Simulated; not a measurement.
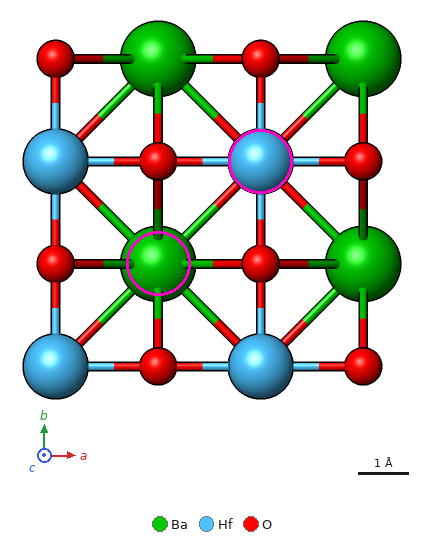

Perfect BaHfO3. The picture is a ball-and-stick view of the atoms within 4.6 Å of one point, in a slice 4.2 Å thick across the line of sight, seen along the c axis.

Method: DFT, PBEsol, PAW, plane waves. (plane-wave cutoff 420 eV; k-point mesh 1 × 1 × 1; mesh shifted by (0.25, 0.25, 0.25); no spin polarisation) Fermi-Dirac smearing of 0.01 eV. The axes drawn are those of the host's conventional cell.

A hafnium atom is replaced by barium and a barium atom is replaced by hafnium, the two sites 3.6 Å apart at the ringed places, in charge state 0. The supercell has 40 sites, and the atoms are relaxed at the host's cell.

How do the neighbours respond?

Answer. In the host the Hf atom has 6 O at 2.08 Å; the Ba atom ends with 6 O at 2.40 to 2.54 Å. In the host the Ba atom has 12 O at 2.94 Å; the Hf atom ends with 6 O at 2.06 to 2.23 Å. Of the host's atoms, an oxygen atom moves furthest from its site, by 0.85 Å. The Ba atom itself moves about 0.49 Å from where it was put, the exact value depending on how a shift of the host is counted. The Hf atom itself moves about 0.78 Å from where it was put, the exact value depending on how a shift of the host is counted.

The relaxed defect, seen from the same direction:

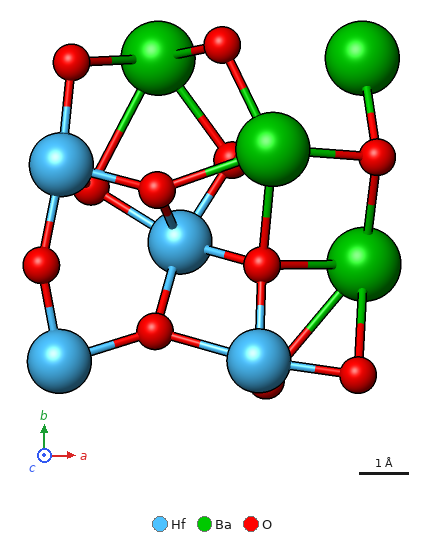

Limits of the set-up: the periodic images lie only 8.3 Å apart, so the values are limited by the cell's size.

The PBEsol relaxation behind this (40 atoms in its input) needed 2.6 min of wall time on 8 threads of Intel Xeon Platinum 8259CL. The command was `dft run in.yaml --threads 8 --pin off --max-ram 13300MiB --runs-dir r --events-out ev --progress --plain`. The machine was shared, so the time is rough. The program was a development build.
